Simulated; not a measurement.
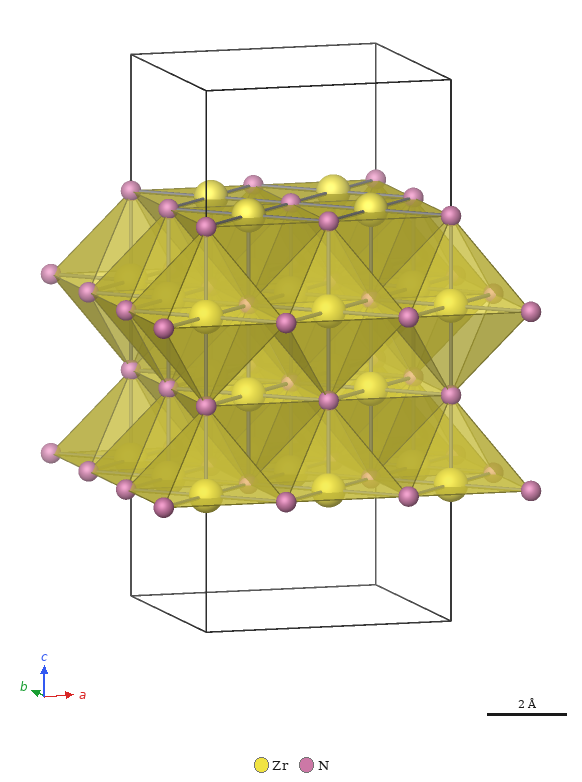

Fig. 1: The input geometry (polyhedral view of the 2 × 2 repeat of the cell, with the vacuum cut short, seen slightly off an axis; polyhedra are completed across the faces of the cell).

**Single-point calculation, with input and output: ZrN (part 1 of 2)**

- system: ZrN (slab, 8 atoms in the cell)
- method: DFT, PBE, all-electron LAPW, scalar-relativistic, no spin polarisation

Figures and captions count atoms from 1; the log counts them from 0 in places.

### Log
```
Zr: projections on atomic orbitals take those of the free atom 1s2 2s2 2p6 3s2 3p6 3d10 4s2 4p6 4d2 5s2, of charge +0.00 (hamiltonian.pseudopotentials.projection_atoms)
N: projections on atomic orbitals take those of the free atom 1s2 2s2 2p3, of charge +0.00 (hamiltonian.pseudopotentials.projection_atoms)
LAPW: plane waves up to 8.561 Å⁻¹, error target 1.0e-3 eV per atom; small_component_spin mean_spin; N in spheres of 1.059 Å, 7 of its electrons in bands, Dirac shells []; Zr in spheres of 1.238 Å, 30 of its electrons in bands, Dirac shells [] (how accurate: hamiltonian.pseudopotentials.lapw.basis_error, Limitations)
Engine: dft, x86_64-unknown-linux-gnu
Pseudopotentials: kind: all_electron
Pseudopotential: Zr, LAPW, valence charge 30, lapw/all_electron/scalar/gaussian/Zr, Koelling and Harmon's equation, gaussian nucleus
Pseudopotential: N, LAPW, valence charge 7, lapw/all_electron/scalar/gaussian/N, Koelling and Harmon's equation, gaussian nucleus
Functional definition: PBE
  parameter kappa = 0.804
  parameter beta = 0.06672455060314922
  exchange = pbe_x(kappa = kappa, mu = beta*pi^2/3)
  correlation = pbe_c(beta = beta)
Crystal: 8 atoms, lattice volume = 241.642 Å³
Basis set: ecut = 279.2192106417253 eV, 2555 PW (Γ), exchange–correlation at level 2
Bands: 89, of which v1, the nominal top of the filled ones, is band 74 counted from 1 (73 counted from 0)
Symmetry: 8 space group operations
k-points: 21 of 100
Non-local potential: Zr, projectors of the file, none
Non-local potential: N, projectors of the file, none
Initial density: superposition of atomic densities (neutral atoms: chi_scale 0, normalization atom)
Initial wavefunctions: plane waves of lowest kinetic energy (no species holds an atomic orbital)
Functional: x = pbe(κ = 0.804, μ = 0.2195149727645171), c = pbe(β = 0.06672455060314922)
iter 1 solved again at ethr=2.31e-2 eV; its pass at ethr=1.00e-1 eV (dr2=3.42e1 eV) is discarded
SCF iter   1: F=—  HF=-397692.004767 eV  |F-HF|=—  |Δ(HF+E_count)|=         —  Δρ=7.79e-2  dr2=3.42e1  ethr=2.31e-2  p=0.000 e·Å  D=3.85e-14 V/Å  ΔV_dip=-0.00 eV  dr2_dipole=8.99e-14  V_vac-E_F(+/−)=7.57/7.57 eV  ⟨swp⟩=2.0  Hψ=11766  notcnv=0
efield: sawtooth ramp at fractional position 0.9500 (placed from the atoms, in the widest stretch of the axis that holds none; the zero of the levels goes with the place), width 0.1000; the density the first Hamiltonian is built on has a dipole p = 0.000 e·Å; the dipole correction subtracts the counter field D = 3.15e-13 V/Å, which shifts the + side's vacuum level by -0.00 eV against the − side's; the planar-averaged density in the ramp window peaks in size at 3.7e-6 e/Å³
preconditioner: auto → LDOS  [metal: Δε(μ)=0.069 eV  Ē_g=11.316 eV  σ=0.050 eV  W_gap=0.30  n_scr=62 (ndim 8)  ℏωp=14.3 eV  f_vac=0.542  D(μ)=2.93/eV (n_scr^D=10)  β→1.0]
SCF iter   2: F=—  HF=-397693.405671 eV  |F-HF|=—  |Δ(HF+E_count)|=    1.40e0  Δρ=7.91e-2  dr2=1.32e2  ethr=2.31e-2  p=-0.000 e·Å  D=-8.12e-6 V/Å  ΔV_dip=0.00 eV  dr2_dipole=5.72e-7  V_vac-E_F(+/−)=-0.68/-0.68 eV  ⟨swp⟩=4.8  Hψ=5540  notcnv=0  recentre
SCF iter   3: F=—  HF=-397682.150326 eV  |F-HF|=—  |Δ(HF+E_count)|=    1.13e1  Δρ=2.57e-2  dr2=7.34e0  ethr=2.31e-2  p=-0.000 e·Å  D=-5.65e-6 V/Å  ΔV_dip=0.00 eV  dr2_dipole=2.84e-8  V_vac-E_F(+/−)=5.37/5.37 eV  ⟨swp⟩=3.0  Hψ=5810  notcnv=0
SCF iter   4: F=—  HF=-397681.149168 eV  |F-HF|=—  |Δ(HF+E_count)|=    1.00e0  Δρ=6.64e-3  dr2=1.53e0  ethr=4.96e-3  p=0.000 e·Å  D=3.07e-5 V/Å  ΔV_dip=-0.00 eV  dr2_dipole=2.67e-9  V_vac-E_F(+/−)=6.89/6.95 eV  ⟨swp⟩=2.4  Hψ=6051  notcnv=0
SCF iter   5: F=—  HF=-397680.905821 eV  |F-HF|=—  |Δ(HF+E_count)|=         —  Δρ=3.34e-3  dr2=6.31e-1  ethr=1.03e-3  p=0.000 e·Å  D=2.57e-5 V/Å  ΔV_dip=-0.00 eV  dr2_dipole=6.29e-9  V_vac-E_F(+/−)=5.51/5.56 eV  ⟨swp⟩=2.2  Hψ=6062  notcnv=0
the basis was enlarged: its passes take 1.1 MiB over the memory plan, 3 of 3 planned eigensolver slots
iter 6 solved again at ethr=2.12e-5 eV; its pass at ethr=4.26e-4 eV (dr2=3.14e-2 eV) is discarded
SCF iter   6: F=—  HF=-397680.744013 eV  |F-HF|=—  |Δ(HF+E_count)|=   1.62e-1  Δρ=1.63e-3  dr2=3.15e-2  ethr=2.12e-5  p=0.000 e·Å  D=5.91e-6 V/Å  ΔV_dip=-0.00 eV  dr2_dipole=3.46e-9  V_vac-E_F(+/−)=3.09/3.11 eV  ⟨swp⟩=2.0  Hψ=10239  notcnv=0
SCF iter   7: F=—  HF=-397680.770664 eV  |F-HF|=—  |Δ(HF+E_count)|=   2.67e-2  Δρ=1.78e-3  dr2=1.96e-1  ethr=2.12e-5  p=-0.000 e·Å  D=-1.08e-5 V/Å  ΔV_dip=0.00 eV  dr2_dipole=2.13e-8  V_vac-E_F(+/−)=1.47/1.45 eV  ⟨swp⟩=3.3  Hψ=6739  notcnv=0  recentre
SCF iter   8: F=—  HF=-397680.741400 eV  |F-HF|=—  |Δ(HF+E_count)|=   2.93e-2  Δρ=4.84e-4  dr2=1.40e-3  ethr=2.12e-5  p=-0.000 e·Å  D=-1.46e-6 V/Å  ΔV_dip=0.00 eV  dr2_dipole=3.30e-11  V_vac-E_F(+/−)=2.47/2.47 eV  ⟨swp⟩=3.0  Hψ=6725  notcnv=0
SCF iter   9: F=—  HF=-397680.741330 eV  |F-HF|=—  |Δ(HF+E_count)|=   7.07e-5  Δρ=1.11e-4  dr2=1.83e-4  ethr=9.45e-7  p=-0.000 e·Å  D=-6.04e-7 V/Å  ΔV_dip=0.00 eV  dr2_dipole=1.25e-12  V_vac-E_F(+/−)=2.45/2.45 eV  ⟨swp⟩=3.0  Hψ=5916  notcnv=0
SCF iter  10: F=—  HF=-397680.741441 eV  |F-HF|=—  |Δ(HF+E_count)|=   1.12e-4  Δρ=3.36e-5  dr2=6.87e-5  ethr=1.24e-7  p=-0.000 e·Å  D=-2.42e-7 V/Å  ΔV_dip=0.00 eV  dr2_dipole=6.37e-13  V_vac-E_F(+/−)=2.47/2.47 eV  ⟨swp⟩=3.2  Hψ=5865  notcnv=0
SCF iter  11: F=—  HF=-397680.741427 eV  |F-HF|=—  |Δ(HF+E_count)|=   1.48e-5  Δρ=7.57e-6  dr2=8.61e-7  ethr=4.64e-8  p=-0.000 e·Å  D=-2.50e-8 V/Å  ΔV_dip=0.00 eV  dr2_dipole=2.84e-12  V_vac-E_F(+/−)=2.49/2.49 eV  ⟨swp⟩=3.0  Hψ=6070  notcnv=0
SCF iter  12: F=—  HF=-397680.741427 eV  |F-HF|=—  |Δ(HF+E_count)|=   2.85e-7  Δρ=2.25e-6  dr2=1.12e-7  ethr=5.82e-10  p=-0.000 e·Å  D=-6.05e-9 V/Å  ΔV_dip=0.00 eV  dr2_dipole=1.48e-13  V_vac-E_F(+/−)=2.50/2.50 eV  ⟨swp⟩=3.2  Hψ=6160  notcnv=0
SCF iter  13: F=-397680.741427 eV  HF=-397680.741427 eV  |F-HF|=1.98e-9  |Δ(HF+E_count)|=   7.18e-8  Δρ=8.15e-7  dr2=3.63e-9  ethr=7.59e-11  p=-0.000 e·Å  D=-7.15e-9 V/Å  ΔV_dip=0.00 eV  dr2_dipole=1.26e-15  V_vac-E_F(+/−)=2.50/2.50 eV  ⟨swp⟩=3.3  Hψ=6070  notcnv=0
WARN: efield: at this solve's end the planar-averaged density reaches 1.51e-5 e/Å³ inside the ramp window [0.9063, 0.0937] (bound 1e-5 e/Å³); the window's nearer edge stands 5.86 Å from this solve's nearest atom along the axis. Its work functions, free energy, forces, stress, dipole, levels and responses can be off, and this figure does not tell by how much. A short vacuum, a low `basis.ecutwfc` or `basis.ecutrho_ratio` and negative occupations (`scf.occupations.method`) can put density there. See the manual's quickstart, § The vacuum guard
SCF 1 converged in 13 iterations: F = -397680.741427 eV  dr2 = 3.63e-9
```

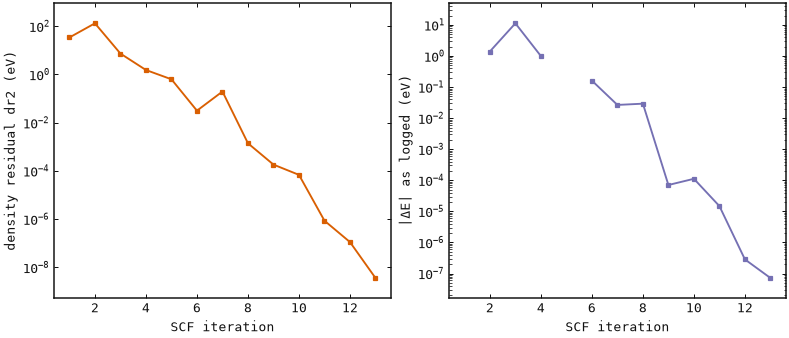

Fig. 2: Convergence of the self-consistent field: density residual dr2 and size of the energy change against the SCF iteration. The residual falls unevenly and jumps up by a factor of two or more 2 times on the way down.

```
SCF converged after 13 iterations
Free energy (F): -397680.741427 eV
Harris-Foulkes:  -397680.741427 eV  (|F-HF|=1.98e-9)
Internal energy: -397680.707612 eV  (E = F + TS)
E sigma→0 (E₀):  -397680.724520 eV
Entropy (-TS):   -0.033815 eV (-4.227 meV/atom)
Fermi energy:    6.339048 eV
Dipole field:    D = -0.000000 V/Å  (p = -0.000000 e·Å, saw-weighted, corrected)
Work function:   Φ+ = 2.4958 eV   Φ− = 2.4961 eV
Levels:          The Fermi level and band energies are counted from a zero that moves with the ramp; work functions are not
Vacuum region:   at the solve's end the planar-averaged density reaches 1.51e-5 e/Å³ inside the ramp window [0.9063, 0.0937] (bound 1e-5 e/Å³)
--- Per-component energies (eV) ---
  E_band       = -20865.946401
  E_kinetic    = 410539.819626
  E_xc         = -13195.365132
  E_efield     = 0.000000  (sawtooth field / dipole correction)
  E_electrostatic = -795025.162106  (all electrons and nuclei)
  E_smearing   = -0.033815  (= −TS)
  E_closure    = 0.000000  (closes the sum)
  E_atoms      = -397606.216222  (free atoms, spherical and without spin; not in F)
  Σ components = -397680.741427   (vs F -397680.741427, Δ=0.00e0)
  Basis errors (estimates in eV, not in F): energy 4.4e-4 per atom: plane waves 4.0e-4 (2.3e-4 summed), levels above the bands 6.3e-29, relativity 3.8e-8, radial functions 3.8e-5, core shells 1.1e-10; eigenvalues (radial functions only) 5.6e-6; not estimated: angular momenta, meshes, grids; target (lapw.basis_error) 1.0e-3; muffin-tin radii N 1.059 Å, Zr 1.238 Å
--- Forces (eV/Å), atoms counted from 1 ---
  atom   1  Zr     0.00000000     0.00000000     1.49743239
  atom   2  N     -0.00000000     0.00000000    -0.83040599
  atom   3  Zr     0.00000000     0.00000000    -0.21273679
  atom   4  N      0.00000000     0.00000000    -0.74044785
  atom   5  Zr    -0.00000000     0.00000000     0.21273669
  atom   6  N      0.00000000     0.00000000     0.74044785
  atom   7  Zr    -0.00000000     0.00000000    -1.49743226
  atom   8  N      0.00000000     0.00000000     0.83040614
  max |Σ_I F_I| component: 1.77e-7 eV/Å
--- Stress (GPa, compression-positive) ---
       -4.032822       0.000000       0.000000
        0.000000      -4.032822       0.000000
        0.000000       0.000000      -1.596207
  P = ⅓ Tr σ = -3.2206 GPa (-32.206 kbar)
--- Band table (eV; the first three rows and the last of 21) ---
  k-point 0: bands = ["-393.4601", "-393.4601", "-393.0809", "-393.0809", "-371.2756", "-371.2756", "-370.8384", "-370.8384", "-306.3733", "-306.3733", "-306.3244", "-306.3244", "-306.3244", "-306.3244", "-305.9646", "-305.9646", "-305.9646", "-305.9646", "-305.9564", "-305.9564", "-163.5249", "-163.5249", "-163.5098", "-163.5098", "-163.5098", "-163.5098", "-163.4763", "-163.4763", "-163.4753", "-163.4753", "-163.1269", "-163.1269", "-163.1241", "-163.1241", "-163.1189", "-163.1189", "-163.1180", "-163.1180", "-163.1180", "-163.1180", "-43.4760", "-43.4737", "-43.2347", "-43.1456", "-21.8787", "-21.8068", "-21.4557", "-21.3088", "-21.3088", "-21.2747", "-21.2747", "-21.1297", "-21.1297", "-21.0727", "-20.9883", "-20.9883", "-9.7184", "-9.3531", "-8.8064", "-8.7062", "0.8215", "1.0122", "2.2336", "2.7553", "2.9429", "2.9429", "3.0458", "3.0458", "3.0985", "3.7154", "3.7154", "3.8252", "3.9170", "3.9170", "4.7531", "5.5674", "6.0723", "6.5829", "6.5829", "6.7788", "7.8932", "7.8932", "8.0240", "8.3351", "8.4771", "8.8573", "8.9818", "9.0237", "9.3497"]
  k-point 1: bands = ["-393.4601", "-393.4601", "-393.0809", "-393.0809", "-371.2756", "-371.2756", "-370.8384", "-370.8384", "-306.3733", "-306.3733", "-306.3244", "-306.3244", "-306.3244", "-306.3244", "-305.9646", "-305.9646", "-305.9646", "-305.9646", "-305.9564", "-305.9564", "-163.5249", "-163.5249", "-163.5098", "-163.5098", "-163.5098", "-163.5098", "-163.4763", "-163.4763", "-163.4753", "-163.4753", "-163.1269", "-163.1269", "-163.1241", "-163.1241", "-163.1189", "-163.1189", "-163.1180", "-163.1180", "-163.1180", "-163.1180", "-43.4710", "-43.4690", "-43.2289", "-43.1439", "-21.8637", "-21.8134", "-21.5146", "-21.3662", "-21.2962", "-21.2869", "-21.2654", "-21.2216", "-21.1232", "-21.0379", "-21.0339", "-20.9867", "-9.5921", "-9.2459", "-8.6909", "-8.5947", "0.7504", "0.9321", "2.1342", "2.1613", "2.4771", "2.6262", "2.6363", "2.7101", "3.0307", "3.1877", "3.3634", "3.4979", "4.0283", "4.5643", "5.3016", "5.9896", "6.1747", "6.4390", "6.6196", "6.9930", "7.8753", "7.8788", "8.4984", "8.6942", "9.0045", "9.1253", "9.2976", "9.3276", "9.4181"]
```

Time and hardware: the run behind this (8 atoms in its input) took 92 s of wall time on 3 threads of Intel Xeon 6975P-C (Granite Rapids), with a peak memory of 1.2 GiB. Launch command: `dft run input.yaml --threads 3 --pin off --max-ram 8192MiB --backend cpu --events-out ev --progress --plain --runs-dir out`. The host was shared with other jobs. The program was a development build.
